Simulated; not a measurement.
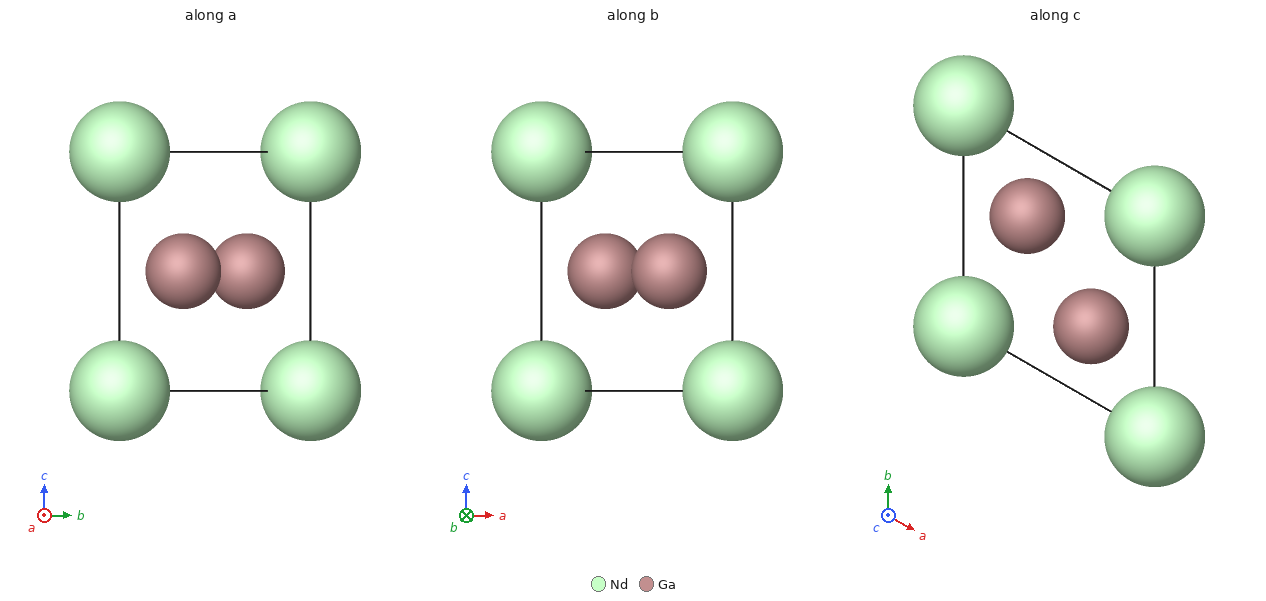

An orthographic spheres-only view of the structure, along the a axis, along the b axis and along the c axis. Lines trace the edges of the conventional unit cell.

The box has a = 4.171 Å, b = 4.171 Å, c = 4.517 Å, α = 90.00°, β = 90.00°, γ = 120.00°.

The composition is NdGa2.

Which of the 230 space groups is it?

Answer. P6/mmm (No. 191), with Nd on 1a and Ga on 2d.

Give the prototype.

Answer. AlB₂ type.

Its origin is a structure type known for this compound. Earlier steps of the study, as a rule a relaxation of our own, may have changed the cell and positions, so they can lie some per cent off the listed ones. It was run through an electronic-structure code as a DFT input.

The PBEsol+U single point behind this (6 atoms in its input) needed 42 s of wall time on 4 threads of Arm Neoverse V2, with a peak memory of 1.3 GiB. The host was shared, so the time is rough. The program was a development build.
